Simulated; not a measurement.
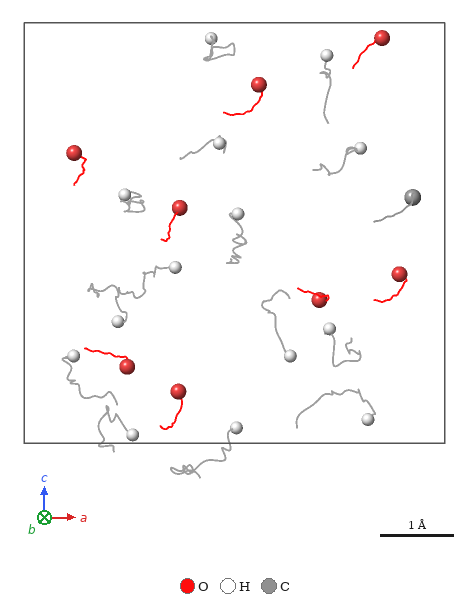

A Born-Oppenheimer molecular dynamics run of a periodic cell with 6 H2O + 1 HCOOH at 1.316 g/cm³, 60 fs long. It starts from the last geometry of an earlier run, with fresh velocities. Lines trace each atom's path, in the colour of its element; spheres stand at the starting positions. Seen along the b axis in the simulation cell.

The calculation used DFT r2SCAN-D3(BJ), scalar-relativistic, plane waves, PAW. Run with plane-wave cutoff 500 eV; k-point mesh 1 × 1 × 1; Fermi-Dirac smearing 0.05 eV; low-accuracy preset; Langevin thermostat and barostat (NPT); set temperature 700 K; time step 0.5 fs; friction 0.005 per fs; target pressure 10 GPa.

What do the traces tell about the motion?

Answer. In the second half of the run the atoms are, in the root-mean-square, this far from where they began (common drift taken out): H 0.77 Å, O 0.32 Å, C 0.11 Å. The heavy atoms stay within a fraction of a molecule's size of their starting places, while the hydrogen atoms travel further, as molecules turn; so short a run doesn't tell a liquid from a solid. The mean temperature in the second half is 693 K (standard deviation 75 K). The potential energy still changes at the end, so equilibrium isn't shown. The potential energy in the second half lies on average 31.0 meV per atom above the first frame. The mean pressure there is 6.8 GPa. The volume ends −25.7 % from the start. The conserved quantity stays between −0.076 and 0.54 meV per atom of its start. A straight-line fit has a slope that amounts to +0.25 meV per atom over 60 fs (0.3 % of the mean kinetic energy), and the ripple about it is 1.0 % of the kinetic energy's fluctuation. With a drift under 2 % and a ripple under 7 %, the integration is accurate.

Limits of the set-up: the program's low-accuracy preset was used; the periodic images lie only 5.8 Å apart, so the values are limited by the cell's size.

The run took 20 min on 1 thread of Arm Neoverse V1, with other jobs on the host, peak memory 0.6 GiB.
